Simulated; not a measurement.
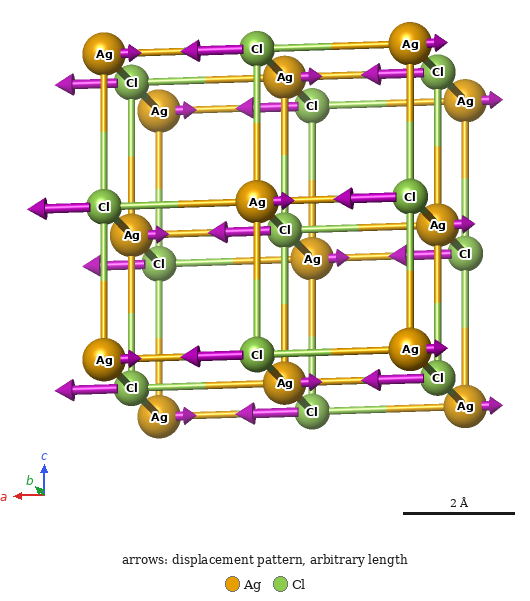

The lowest optical mode of solid AgCl (a generated structure), space group Fm-3m (No. 225), at the zone centre. The purple arrows give the relative displacements of the atoms. The picture is a ball-and-stick view of the conventional cell (4 times the calculation's cell), seen from a free direction. Lengths and directions refer to the drawn axes.

All numbers below come from DFT PBE, scalar-relativistic, plane waves, PAW. Set-up: plane-wave cutoff 420 eV; k-point mesh 8 × 8 × 8; occupations fixed; no spin polarisation.

Frequencies are those without the non-analytic (LO–TO) term.

Is this crystal at a minimum with respect to the drawn distortion?

Yes: this softest mode has a real frequency, and so have all others here. That speaks for this wave vector alone: the rest of the zone isn't judged here. This is the T₁u mode (triply degenerate; one member of the set is drawn) at 92 cm⁻¹, the only optical level, infrared-active by symmetry. The Cl sublattice moves against the Ag sublattice, along a; it stretches short Ag–Cl bonds (2.81 Å); the kinetic energy is shared as Cl 75 %, Ag 25 %. Its infrared intensity is 5.5 (D/Å)²/amu for the set. The value is the transverse one; the longitudinal partner lies at 162 cm⁻¹.

Timing: the PBE phonon run behind this needed 6.8 min (wall time) on one thread of Arm Neoverse V1, with a peak memory of 1 GiB. The command was `dft run input.yaml --threads 1 --pin off --max-ram 2560MiB --backend cpu --events-out ev --progress --plain --runs-dir out`. The host was shared, and the program was a development build.
